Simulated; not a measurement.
# C on Co(0001): change of the work function, part 3 of 4

Aim: the work function of Co(0001) at several coverages of C (fcc site), and the dipole that each adsorbate carries.

Plane-wave DFT, PBE, built-in PAW.

So far, work function, upper face (eV): step 2 (the clean slab) 4.93.

## (3) The covered slab, k-mesh 4×4×1, coverage 0.111 ML (continued)

Running mean over 2.03561 Å of the planar mean; the ramp of the sawtooth is left out. Electron's electrostatic potential energy less the Fermi level against z:

| z (Å) | electron's electrostatic potential energy less the Fermi level (eV) |
| --- | --- |
| 4 | 4.98 |
| 6 | 4.92 |
| 8 | -3.46 |
| 10 | -10.5 |
| 12 | -10.6 |
| 14 | -11.3 |
| 16 | -4.69 |
| 18 | 5.07 |
| 20 | 5.16 |
| 22 | 5.16 |

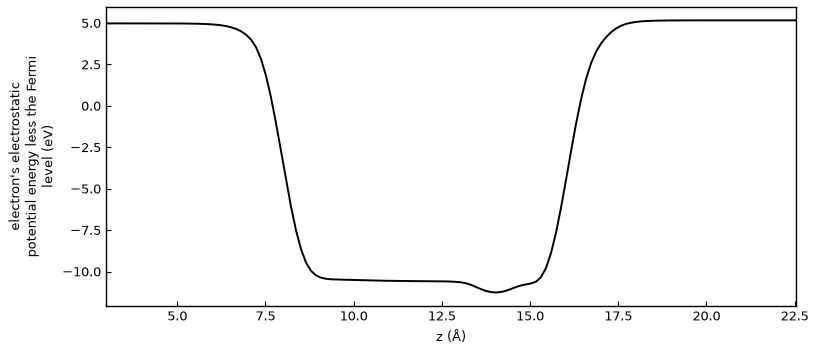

Electron's electrostatic potential energy less the Fermi level, plotted against z.

Site moment by element, in μB:

| element | atoms | mean | spread (r.m.s.) | least | largest |
| --- | --- | --- | --- | --- | --- |
| Co | 36 | 1.73 | 0.19 | 1.12 | 1.83 |
| C | 1 | -0.10 | 0.00 | -0.10 | -0.10 |

The atoms farthest from the mean of their element:

| atom | x, y, z (Å) | site moment (μB) |
| --- | --- | --- |
| Co4 | -0.03, -0.02, 15.11 | 1.12 |
| Co8 | 1.26, 2.21, 15.11 | 1.12 |
| Co16 | 2.54, -0.02, 15.11 | 1.12 |
| Co13 | 5.02, 1.45, 9.00 | 1.83 |
| Co5 | 3.76, 3.62, 9.00 | 1.83 |
| Co17 | 6.28, 3.62, 9.00 | 1.83 |
| Co21 | 7.53, 5.80, 9.00 | 1.83 |
| Co33 | 10.04, 5.80, 9.00 | 1.83 |

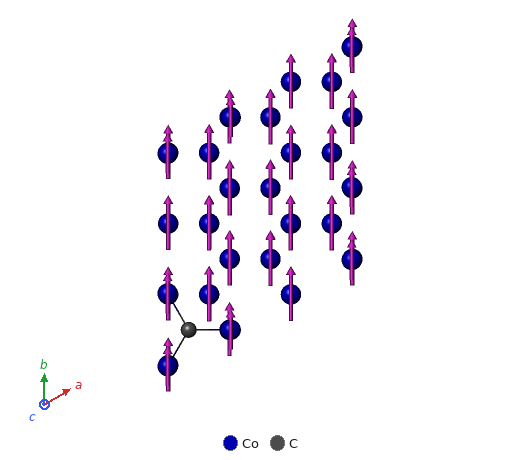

Site moment as arrows, the longest 1.83 μB. Up and down stand for the sign. Arrows give size and sign along the axis of quantisation, drawn up and down the page. Bonds to atoms that aren't drawn are left out. Some periodic images of atoms are drawn too.

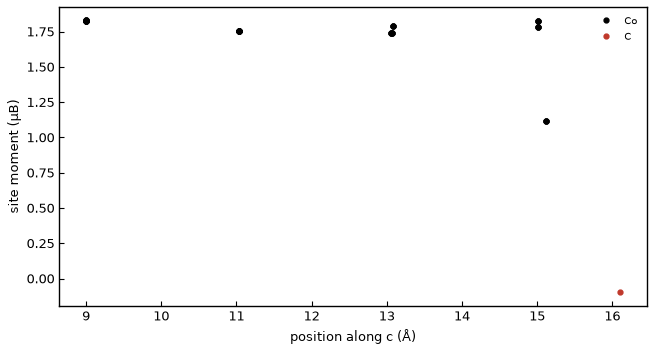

Site moment along the cell.

The relaxation took 6 steps and lowered the energy by 1.3 eV; the largest force on the free atoms ends at 0.016 eV/Å.

The covered face has 5.16 eV, +0.24 eV against the clean one; the bare back face has moved by -0.01 eV, a measure of how thin the slab is.

## (4) Adsorbate added, k-mesh 6×6×1, coverage 0.25 ML

System of this step: C/Co(0001). The cell holds 17 atoms: 16 Co and 1 C. Cell: a = 5.020 Å, b = 5.020 Å, c = 25.519 Å, α = 90.0°, β = 90.0°, γ = 60.0°. Vacuum lies along c.

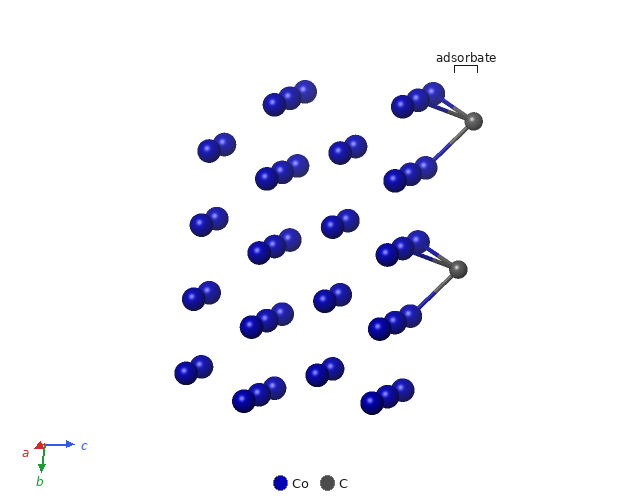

The cell of this step (cobalt blue, carbon dark grey). Bonds to atoms that aren't drawn are left out. 1×2×1 cells are drawn. Some periodic images of atoms are drawn too.

Another coverage, to see how the dipoles act on each other as their distance changes.

The input, input.yaml:

```yaml
crystal:
  lattice:
    - [5.02, 0.0, 0.0]
    - [2.51, 4.347447527, 0.0]
    - [0.0, 0.0, 25.519378803]
  atoms:
    - { symbol: Co, position: [0.3333333333, 0.3333333333, 0.3526731614], spin: 1.82 }
    - { symbol: Co, position: [0.0, 0.0, 0.4324403852], spin: 1.76 }
    - { symbol: Co, position: [0.3333333333, 0.3333333333, 0.5125915177], spin: 1.74 }
    - { symbol: Co, position: [0.0, 0.0, 0.5888247203], spin: 1.79 }
    - { symbol: Co, position: [0.3333333333, 0.8333333333, 0.3526731614], spin: 1.82 }
    - { symbol: Co, position: [0.0, 0.5, 0.4324403852], spin: 1.76 }
    - { symbol: Co, position: [0.3333333333, 0.8333333333, 0.5125915177], spin: 1.74 }
    - { symbol: Co, position: [0.0, 0.5, 0.5888247203], spin: 1.79 }
    - { symbol: Co, position: [0.8333333333, 0.3333333333, 0.3526731614], spin: 1.82 }
    - { symbol: Co, position: [0.5, 0.0, 0.4324403852], spin: 1.76 }
    - { symbol: Co, position: [0.8333333333, 0.3333333333, 0.5125915177], spin: 1.74 }
    - { symbol: Co, position: [0.5, 0.0, 0.5888247203], spin: 1.79 }
    - { symbol: Co, position: [0.8333333333, 0.8333333333, 0.3526731614], spin: 1.82 }
    - { symbol: Co, position: [0.5, 0.5, 0.4324403852], spin: 1.76 }
    - { symbol: Co, position: [0.8333333333, 0.8333333333, 0.5125915177], spin: 1.74 }
    - { symbol: Co, position: [0.5, 0.5, 0.5888247203], spin: 1.79 }
    - { symbol: C, position: [0.1666666667, 0.1666666667, 0.6473268386] }
magnetization:
  spin_polarized: true
kpoints:
  mp_grid: { grid: [6, 6, 1] }
hamiltonian:
  xc: pbe
scf:
  occupations: { method: fermi_dirac, width: 0.1 }
  convergence: { dr2_threshold: 1.0e-08 }
efield:
  axis: 3
  dipole_correction: true
  ramp_position: 0.97
  ramp_width: 0.06
relax:
  f_tol: 0.02
  max_steps: 60
  constraints: [{ sites: [0, 1, 4, 5, 8, 9, 12, 13] }]
output:
  dos: { projected: true, e_range: [-8, 4] }
  write_potential: true
  write_density: true
  volumetric_format: npy
  elf: true
```

Run with:

```
dft run input.yaml --threads 4 --pin off --max-ram 16384MiB --backend cpu --events-out ev --progress --plain --runs-dir out
```

Numbers of over 12 decimals in the logs are rounded to 6 here.

Log:

```text
[...]
Crystal: 17 atoms, lattice volume = 556.940 Å³
Basis set: ecut = 420 eV, 10999 PW (Γ), exchange–correlation on 72×72×360 points (8 copies of the dense FFT grid, shifted against one another)
Bands: 183, of which v1, the nominal top of the filled ones, is band 138 counted from 1 (137 counted from 0)
Symmetry: 6 space group operations
k-points: 7 of 36 (time reversal used)
[...]
Starting moments: Σ|m| = 28.44 μB on 16 of 17 sites
[...]
SCF iter   1: F=—  HF=-82254.371394 eV  |F-HF|=—  |Δ(HF+E_count)|=         —  Δρ=4.80e-2 (↑1.49e-2 ↓4.80e-2)  dr2=2.12e1  dr2_m=2.18e0  M=27.692 μB ∫|m|=28.741 μB  β_m=1.00  ethr=3.10e-3  p=-0.000 e·Å  D=-1.41e-6 V/Å  ΔV_dip=0.00 eV  dr2_dipole=9.56e-1  V_vac-E_F(+/−)=7.47/7.47 eV  ⟨swp⟩=9.0  Hψ=12706  notcnv=0  defer=152
[...]
SCF iter  18: F=-82261.292361 eV  HF=-82261.292361 eV  |F-HF|=3.78e-10  |Δ(HF+E_count)|=   1.06e-9  Δρ=4.58e-7 (↑3.44e-7 ↓4.58e-7)  dr2=2.31e-9  dr2_m=2.15e-10  M=26.293 μB ∫|m|=29.285 μB  ethr=1.12e-12  p=-0.125 e·Å  D=-4.05e-2 V/Å  ΔV_dip=1.03 eV  dr2_dipole=9.96e-13  V_vac-E_F(+/−)=6.02/4.99 eV  ⟨swp⟩=13.9  Hψ=19533  notcnv=0
SCF 1 converged in 18 iterations: F = -82261.292361 eV  dr2 = 2.31e-9
[...]
relax step   1: F+E_penalty+E_count = -82261.29236077 eV  Δ(F+E_penalty+E_count) = +0.000e0 eV  max|allowed force component| = 4.358e0 eV/Å  Δτ_max = 0.0000 Å  (18 SCF iters, accepted)
[...]
SCF iter  12: F=-82262.005424 eV  HF=-82262.005424 eV  |F-HF|=9.75e-10  |Δ(HF+E_count)|=   2.23e-8  Δρ=1.12e-6 (↑5.07e-7 ↓1.12e-6)  dr2=9.74e-9  dr2_m=1.12e-9  M=26.090 μB ∫|m|=28.882 μB  ethr=2.62e-12  p=-0.106 e·Å  D=-3.46e-2 V/Å  ΔV_dip=0.88 eV  dr2_dipole=3.26e-10  V_vac-E_F(+/−)=5.86/4.98 eV  ⟨swp⟩=12.0  Hψ=18423  notcnv=0
SCF 2 converged in 12 iterations: F = -82262.005424 eV  dr2 = 9.74e-9
relax step   2: F+E_penalty+E_count = -82262.00542436 eV  Δ(F+E_penalty+E_count) = -7.131e-1 eV  max|allowed force component| = 3.353e0 eV/Å  Δτ_max = 0.1742 Å  (12 SCF iters, accepted)
SCF iter   1: F=—  HF=-82262.394821 eV  |F-HF|=—  |Δ(HF+E_count)|=         —  Δρ=6.13e-3 (↑6.13e-3 ↓4.80e-3)  dr2=4.32e-1  dr2_m=9.79e-2  M=25.774 μB ∫|m|=28.502 μB  β_m=1.00  ethr=6.33e-4  p=-0.106 e·Å  D=-3.46e-2 V/Å  ΔV_dip=0.88 eV  dr2_dipole=1.04e-1  V_vac-E_F(+/−)=5.83/4.95 eV  ⟨swp⟩=4.9  Hψ=6993  notcnv=0  defer=257
[...]
SCF iter  14: F=-82262.538971 eV  HF=-82262.538971 eV  |F-HF|=1.19e-9  |Δ(HF+E_count)|=   1.02e-8  Δρ=7.15e-7 (↑2.40e-7 ↓7.15e-7)  dr2=8.43e-9  dr2_m=4.41e-10  M=25.729 μB ∫|m|=28.361 μB  ethr=2.57e-12  p=-0.075 e·Å  D=-2.45e-2 V/Å  ΔV_dip=0.62 eV  dr2_dipole=1.27e-9  V_vac-E_F(+/−)=5.60/4.98 eV  ⟨swp⟩=12.3  Hψ=17178  notcnv=0
SCF 3 converged in 14 iterations: F = -82262.538971 eV  dr2 = 8.43e-9
relax step   3: F+E_penalty+E_count = -82262.53897076 eV  Δ(F+E_penalty+E_count) = -5.335e-1 eV  max|allowed force component| = 3.700e-1 eV/Å  Δτ_max = 0.1949 Å  (14 SCF iters, accepted)
[...]
relax step   4: F+E_penalty+E_count = -82262.57271471 eV  Δ(F+E_penalty+E_count) = -3.374e-2 eV  max|allowed force component| = 2.097e-1 eV/Å  Δτ_max = 0.0512 Å  (16 SCF iters, accepted)
[...]
relax step   5: F+E_penalty+E_count = -82262.57949132 eV  Δ(F+E_penalty+E_count) = -6.777e-3 eV  max|allowed force component| = 4.898e-2 eV/Å  Δτ_max = 0.0208 Å  (12 SCF iters, accepted)
SCF iter   1: F=—  HF=-82262.580215 eV  |F-HF|=—  |Δ(HF+E_count)|=         —  Δρ=4.12e-4 (↑4.12e-4 ↓3.49e-4)  dr2=2.09e-3  dr2_m=5.24e-4  M=25.622 μB ∫|m|=28.223 μB  β_m=1.00  ethr=4.23e-6  p=-0.069 e·Å  D=-2.26e-2 V/Å  ΔV_dip=0.58 eV  dr2_dipole=5.19e-4  V_vac-E_F(+/−)=5.55/4.97 eV  ⟨swp⟩=2.8  Hψ=4892  notcnv=0  defer=231
[...]
SCF iter  11: F=-82262.579842 eV  HF=-82262.579842 eV  |F-HF|=1.21e-9  |Δ(HF+E_count)|=  8.88e-10  Δρ=9.07e-7 (↑2.22e-7 ↓9.07e-7)  dr2=6.57e-9  dr2_m=7.50e-10  M=25.618 μB ∫|m|=28.217 μB  ethr=2.43e-12  p=-0.069 e·Å  D=-2.24e-2 V/Å  ΔV_dip=0.57 eV  dr2_dipole=2.77e-10  V_vac-E_F(+/−)=5.55/4.97 eV  ⟨swp⟩=9.8  Hψ=16626  notcnv=0
SCF 6 converged in 11 iterations: F = -82262.579842 eV  dr2 = 6.57e-9
relax step   6: F+E_penalty+E_count = -82262.57984170 eV  Δ(F+E_penalty+E_count) = -3.504e-4 eV  max|allowed force component| = 2.821e-3 eV/Å  Δτ_max = 0.0066 Å  (11 SCF iters, accepted)
[...]
SCF converged after 11 iterations
Magnetization: 25.6179 μB (150.8090 up, 125.1910 down)
Absolute magnetization: 28.2246 μB (∫|ρ↑−ρ↓|, with the PAW one-centre terms)
[...]
Per-site moments (μB) at R_I (Å): [(1.831553, 1.030734), (1.750944, 1.011939), (1.773943, 0.995189), (1.069738, 0.736216), (1.831553, 1.030734), (1.750944, 1.011939), (1.773943, 0.995189), (1.069738, 0.736216), (1.831553, 1.030734), (1.750944, 1.011939), (1.773943, 0.995189), (1.069738, 0.736216), (1.834908, 1.030734), (1.770636, 1.028932), (1.676655, 1.011939), (1.908376, 0.995189), (-0.104957, 0.736216)]
Free energy (F): -82262.579842 eV
[...]
Internal energy: -82261.967200 eV  (E = F + TS)
E sigma→0 (E₀):  -82262.273521 eV
Entropy (-TS):   -0.612642 eV (-36.038 meV/atom)
Fermi energy:    2.468500 eV
Dipole field:    D = -0.022444 V/Å  (p = -0.069079 e·Å, saw-weighted, corrected)
Work function:   Φ+ = 5.5476 eV   Φ− = 4.9748 eV
[...]
--- Forces (eV/Å), atoms counted from 1 ---
  atom   1  Co     0.00714027     0.00412243     0.41190613
  atom   2  Co     0.02394117     0.01382244    -0.44932863
  atom   3  Co     0.00000513     0.00000296    -0.00123878
  atom   4  Co     0.00010799     0.00006235    -0.00042935
  atom   5  Co     0.00000000    -0.00824487     0.41190613
  atom   6  Co    -0.00000000    -0.02764488    -0.44932863
  atom   7  Co    -0.00000000    -0.00000592    -0.00123878
  atom   8  Co     0.00000000    -0.00012470    -0.00042935
  atom   9  Co    -0.00714027     0.00412243     0.41190613
  atom  10  Co    -0.02394117     0.01382244    -0.44932863
  atom  11  Co    -0.00000513     0.00000296    -0.00123878
  atom  12  Co    -0.00010799     0.00006235    -0.00042935
  atom  13  Co     0.00000000     0.00000000     0.44676758
  atom  14  Co    -0.00000000     0.00000000    -0.33261393
  atom  15  Co     0.00000000    -0.00000000    -0.00120284
  atom  16  Co     0.00000000    -0.00000000     0.00282095
  atom  17  C      0.00000000     0.00000000     0.00153772
  max |Σ_I F_I| component: 3.76e-5 eV/Å
--- Band table (eV; the first three rows and the last of 14) ---
  k-point 0 ↑: bands = [... 134 lower, 1.5380, 1.5456, 1.6637, 1.6768, 1.6768, 1.7536, 1.7620, 1.7620, ... 41 higher]
  k-point 1 ↑: bands = [... 134 lower, 1.4588, 1.5060, 1.5131, 1.5188, 1.5546, 1.5681, 1.6039, 1.6557, ... 41 higher]
  k-point 2 ↑: bands = [... 134 lower, 1.2346, 1.2450, 1.3045, 1.3285, 1.3515, 1.3998, 1.4435, 1.4473, ... 41 higher]
  k-point 6 ↓: bands = [... 134 lower, 2.9775, 3.0824, 3.1353, 3.1514, 3.1955, 3.2118, 3.2164, 3.2528, ... 41 higher]
--- Relaxed structure (6 steps of the walk, 6 accepted, 0 SCFs on fresh bases) ---
  F+E_penalty+E_count = -82262.57984170 eV   max|allowed force component| = 2.821e-3 eV/Å
  atoms:
    - { symbol: Co, position: [0.333333, 0.333333, 0.352673] }
    - { symbol: Co, position: [2.6667121670171407e-17, 2.66671216701714e-17, 0.432440] }
    - { symbol: Co, position: [0.333174, 0.333174, 0.511959] }
    - { symbol: Co, position: [-0.00394712, -0.00394712, 0.590895] }
    - { symbol: Co, position: [0.333333, 0.833333, 0.352673] }
    - { symbol: Co, position: [5.551115123125783e-17, 0.5, 0.432440] }
    - { symbol: Co, position: [0.333174, 0.833652, 0.511959] }
    - { symbol: Co, position: [-0.00394712, 0.507894, 0.590895] }
    - { symbol: Co, position: [0.833333, 0.333333, 0.352673] }
    - { symbol: Co, position: [0.5, 2.66671216701714e-17, 0.432440] }
    - { symbol: Co, position: [0.833652, 0.333174, 0.511959] }
    - { symbol: Co, position: [0.507894, -0.00394712, 0.590895] }
    - { symbol: Co, position: [0.833333, 0.833333, 0.352673] }
    - { symbol: Co, position: [0.500000, 0.5, 0.432440] }
    - { symbol: Co, position: [0.833333, 0.833333, 0.510006] }
    - { symbol: Co, position: [0.500000, 0.5, 0.587502] }
    - { symbol: C, position: [0.166667, 0.166667, 0.629780] }
```

Run time: 8.9 min. Hardware: 4 threads of Arm Neoverse V1, shared host; peak memory 3 GiB; 34 min of CPU time.

The steps of the relaxation:

| step | energy less that of the first step (eV) | largest force component (eV/Å) |
| --- | --- | --- |
| 1 | 0.0000 | 4.3584 |
| 2 | -0.7131 | 3.3531 |
| 3 | -1.2466 | 0.3700 |
| 4 | -1.2804 | 0.2097 |
| 5 | -1.2871 | 0.0490 |
| 6 | -1.2875 | 0.0028 |

Forces are held to the 6 operations that the run works with; a distortion that breaks them can't arise in this run.

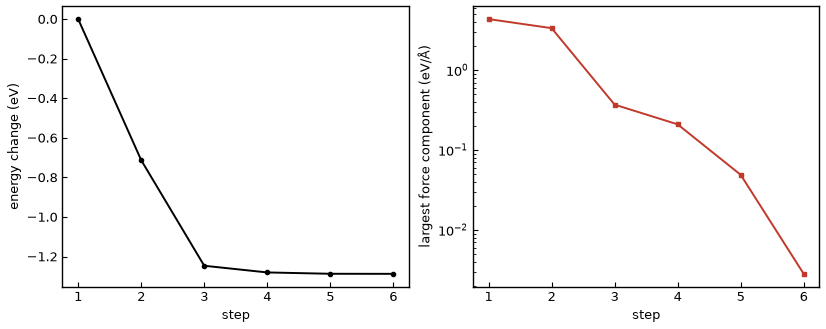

Energy and largest force along the relaxation.

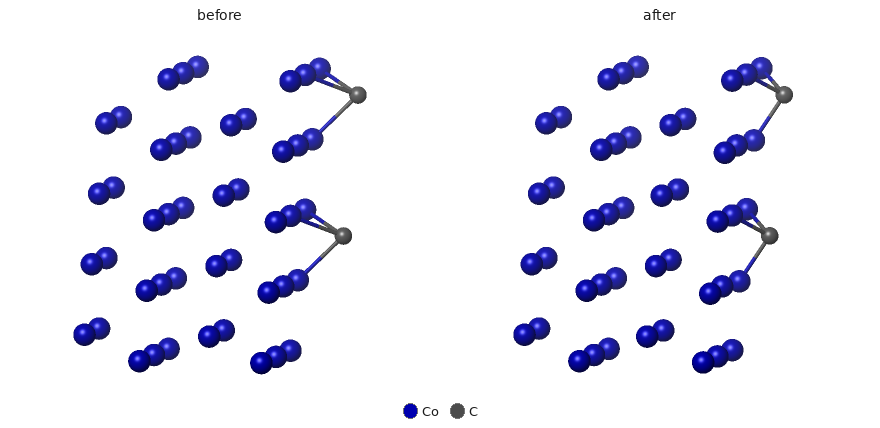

The structure before and after the relaxation, drawn at the same scale. Bonds to atoms that aren't drawn are left out.

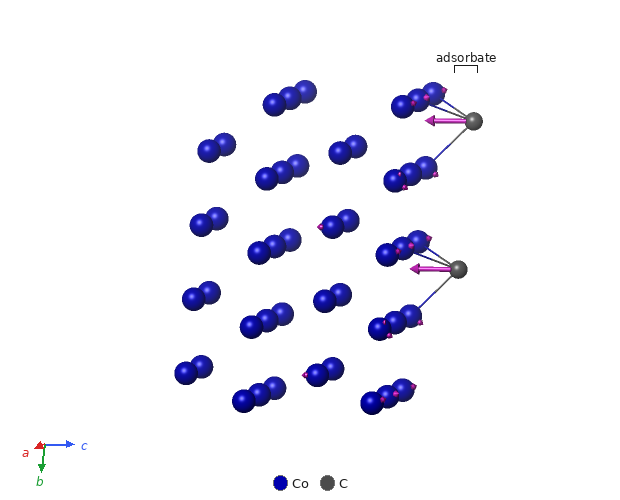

Displacements in the relaxation, exaggerated; the longest in the cell stands for 0.45 Å. Bonds to atoms that aren't drawn are left out. 1×2×1 cells are drawn. Some periodic images of atoms are drawn too.

The atoms that moved most (Å):

| atom | dx | dy | dz | length |
| --- | --- | --- | --- | --- |
| C17 | 0.000 | 0.000 | -0.448 | 0.448 |
| Co15 | 0.000 | 0.000 | -0.066 | 0.066 |
| Co12 | 0.030 | -0.017 | 0.053 | 0.063 |
| Co4 | -0.030 | -0.017 | 0.053 | 0.063 |
| Co8 | 0.000 | 0.034 | 0.053 | 0.063 |
| Co16 | 0.000 | 0.000 | -0.034 | 0.034 |
| Co11 | 0.001 | -0.001 | -0.016 | 0.016 |
| Co7 | 0.000 | 0.001 | -0.016 | 0.016 |

The relaxed structure:

```
Co C
1.0
     5.02000    0.00000    0.00000
     2.51000    4.34745    0.00000
     0.00000    0.00000   25.51938
Co C
16 1
Direct
  0.33333 0.33333 0.35267
  0.00000 0.00000 0.43244
  0.33317 0.33317 0.51196
  0.99605 0.99605 0.59090
  0.33333 0.83333 0.35267
  0.00000 0.50000 0.43244
  0.33317 0.83365 0.51196
  0.99605 0.50789 0.59090
  0.83333 0.33333 0.35267
  0.50000 0.00000 0.43244
  0.83365 0.33317 0.51196
  0.50789 0.99605 0.59090
  0.83333 0.83333 0.35267
  0.50000 0.50000 0.43244
  0.83333 0.83333 0.51001
  0.50000 0.50000 0.58750
  0.16667 0.16667 0.62978
```

Numbers from this step:

```
energy at zero smearing        : -82262.2735 eV
total moment                   : 25.62 μB
work function, upper face      : 5.548 eV
work function, lower face      : 4.975 eV
dipole along the normal        : -0.06908 e·Å
step between the vacuum levels : 0.5728 eV
```

The density of states has structure finer than the step of the table below, so its rows give means over 0.5 eV, whole bins alone (the curve runs from -8 to 1.98 eV). Peaks (eV: height): total -2.59: 60.7, -2.53: 51.7, -2.26: 54.9, -1.20: 50.1, -1.14: 57.6, -0.87: 63.5, -0.75: 49.0; up -3.94: 39.2, -2.59: 52.6, -2.41: 36.1, -2.23: 37.4, -1.86: 39.0, -1.14: 36.8, -0.84: 37.5; down -2.26: 34.0, -0.87: 38.5, -0.39: 34.9, -0.06: 29.6, 0.33: 28.8, 0.90: 28.2, 1.05: 40.4.

Density of states against energy, zero at the Fermi level; means over each step; values in states/eV a cell:

| energy (eV) | total | up | down |
| --- | --- | --- | --- |
| -7.5 | 0.993 | 0.506 | 0.488 |
| -7.0 | 1.61 | 0.861 | 0.748 |
| -6.5 | 2.08 | 1.11 | 0.962 |
| -6.0 | 2.92 | 1.52 | 1.40 |
| -5.5 | 3.74 | 2.58 | 1.15 |
| -5.0 | 9.38 | 6.86 | 2.52 |
| -4.5 | 16.2 | 12.5 | 3.73 |
| -4.0 | 19.0 | 12.9 | 6.10 |
| -3.5 | 22.7 | 15.5 | 7.24 |
| -3.0 | 26.6 | 16.1 | 10.5 |
| -2.5 | 39.1 | 26.8 | 12.4 |
| -2.0 | 30.7 | 20.0 | 10.7 |
| -1.5 | 35.2 | 19.3 | 15.8 |
| -1.0 | 47.6 | 26.5 | 21.2 |
| -0.5 | 25.3 | 7.09 | 18.2 |
| 0.0 | 16.0 | 2.96 | 13.1 |
| 0.5 | 20.1 | 3.01 | 17.1 |
| 1.0 | 27.3 | 4.15 | 23.2 |
| 1.5 | 6.40 | 1.20 | 5.20 |

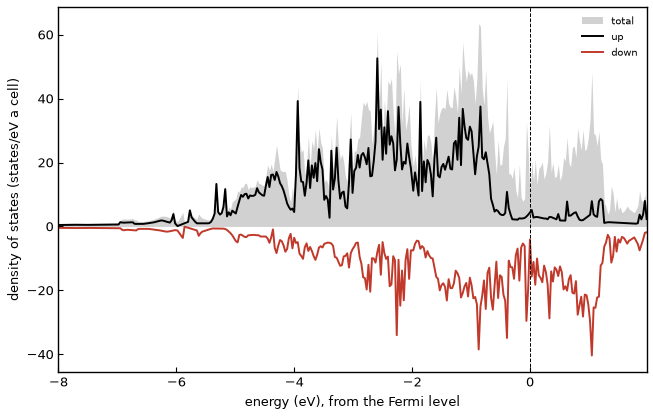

Density of states, plotted against energy. Down spins are drawn negative.

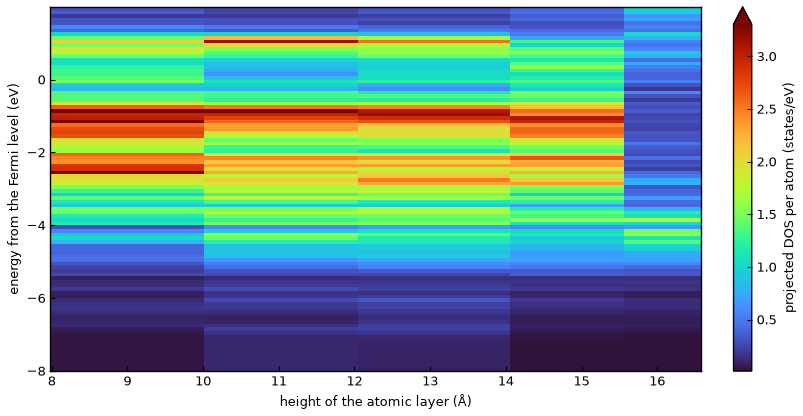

Projected DOS per atom over height of the atomic layer and energy from the Fermi level. Layers: Co4 Co4 Co4 Co4 C from below.

(Part 3 of 4 ends here.)

[Logs are printed without paths, hosts, clocks, repeated set-up lines and the standing remarks that a program may print on its own settings, such as how far it seeks lower states.]

[Hosts, paths, dates, database ids (printed as entryN), source tags and the programs' standing remarks are cut or masked in the printed files.]

[Maps of the electrostatic potential energy from the program leave out the sawtooth potential of an applied field or a dipole correction, so their vacuum need not be flat; planar profiles and work functions include it.]
